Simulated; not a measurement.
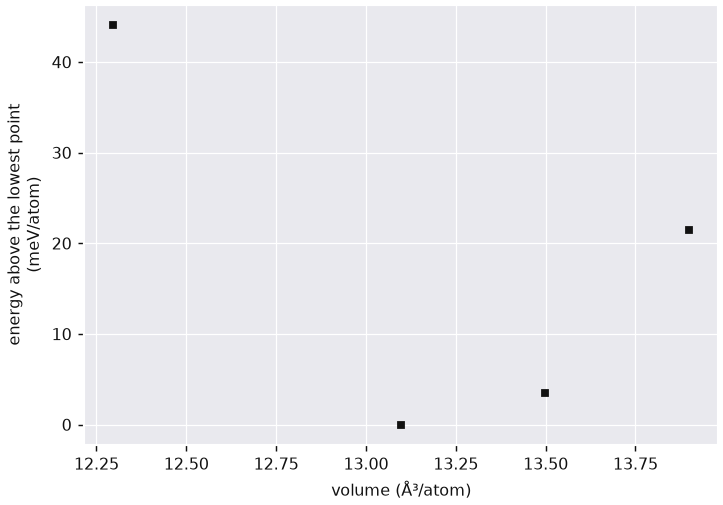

The picture above shows the energy above the lowest point against volume for V, space group Im-3m (No. 229) (one of a set of cubic test structures, which need not be the stable phase).

Calculation (development build): equation of state of a cubic crystal from periodic Kohn-Sham density functional theory without spin, third-order Birch-Murnaghan fit to the free energies; pressure corrected for the finite basis. Level: HSE06.

| setting | value |
| --- | --- |
| structure type | bcc |
| atoms in cell | 1 |
| space group number | 229 |
| lattice centring | body-centred primitive |
| k mesh | 6×6×6 |
| occupation method | Fermi–Dirac |
| occupation width | 0.1 eV |
| wave cutoff | 700 eV |
| datasets | hard PAW |
| density tolerance | 1e-10 eV |
| bands | 11 |
| density cutoff ratio | 4 |
| search for lower states | default |
| exchange singularity | regularized |

The point at volume 12.70 Å³/atom is left out of the plot. What does the calculation give there?

```
volume (Å³/atom)  energy above the lowest point (meV/atom)
           12.70                                      12.9
```

Note: coarse k-mesh, values are not converged in k; pseudopotentials made with PBE, not this functional.
